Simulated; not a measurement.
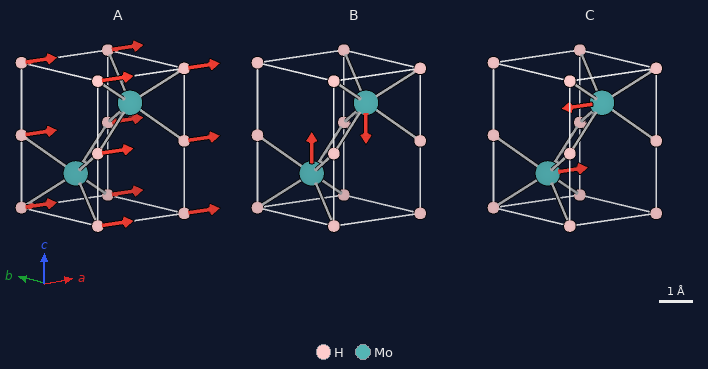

Modes of a crystal of MoH (a generated structure), space group P6₃/mmc (No. 194), at the zone centre (one member of each degenerate set). The red arrows are the displacements of the atoms (eigenvector over the root of the mass), of arbitrary overall length and sign. A ball-and-stick model of the cell of the calculation, seen from a free direction.

Theory: DFT PBE, scalar-relativistic, plane waves, PAW.

The frequencies depend somewhat on the k-mesh and the smearing.

Which are infrared-active and which Raman-active?

Answer. A is E₁u, infrared-active by symmetry (777 cm⁻¹). B is B₁g, silent by symmetry (neither infrared- nor Raman-active) (197 cm⁻¹). C is E₂g, Raman-active by symmetry (169 cm⁻¹). The crystal has a centre of inversion, so no mode is both. In a metal the free carriers screen the infrared response.

Cost: the PBE phonon run behind this took 7.1 min of wall time on one thread of Arm Neoverse N1, with a peak memory of 1.8 GiB. The host was shared, and the program was a development build.
